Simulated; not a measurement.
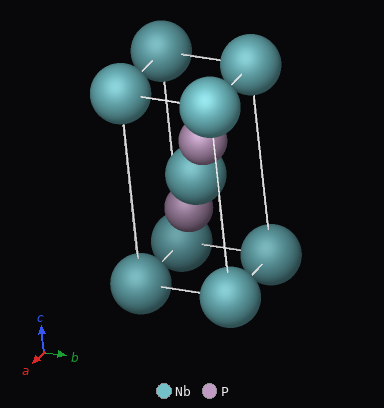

Crystal structure, spheres-only style, seen slightly off an axis. Thin lines show the cell (the run's own, in a reduced setting), with boundary atoms drawn in all their periodic places.

```xyz
4
Lattice="0.0000 2.6159 -2.6159 -2.6159 2.6159 0.0000 2.6159 5.2318 2.6159" Properties=species:S:1:pos:R:3 pbc="T T T"
Nb    0.0000    0.0000    0.0000
Nb    0.0000    5.2318    0.0000
P     0.0000    7.8477    0.0000
P     0.0000    2.6159    0.0000
```

Level of theory: DFT, PAW plane waves, PBE+U. Settings were a plane-wave cutoff of 420 eV, k-points about 0.33 Å⁻¹ apart, Fermi-Dirac smearing of 0.037 eV, U_eff = 1.94 eV on Nb d, collinear spins. The state is ferromagnetic. The pressure of the cell is -10 GPa.

### List the Bader charges.

Nb +1.34 e; P -1.34 e.

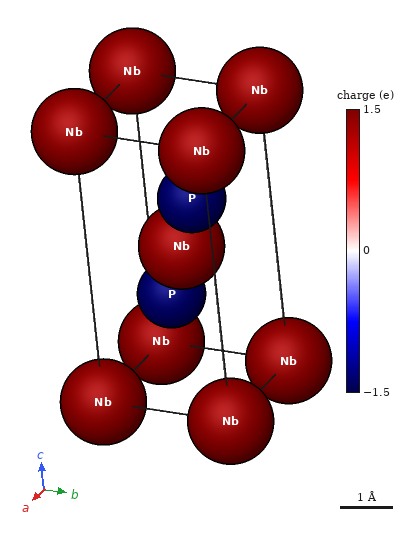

The atoms coloured by those charges.

The model is a generated cell, made by putting these elements into a known structure type (the compound may or may not exist in this form); its atoms and cell weren't optimised. A calculation with the program used it as input.

At this level of theory the cell isn't at rest (stretched, at -10 GPa), so its distances can differ from those at equilibrium, the more so the softer the solid, and its magnetic state may change on relaxation.

Cost: the run behind this (4 atoms in its input) took 4.8 min of wall time on one thread (processor not recorded). The program was a development build.
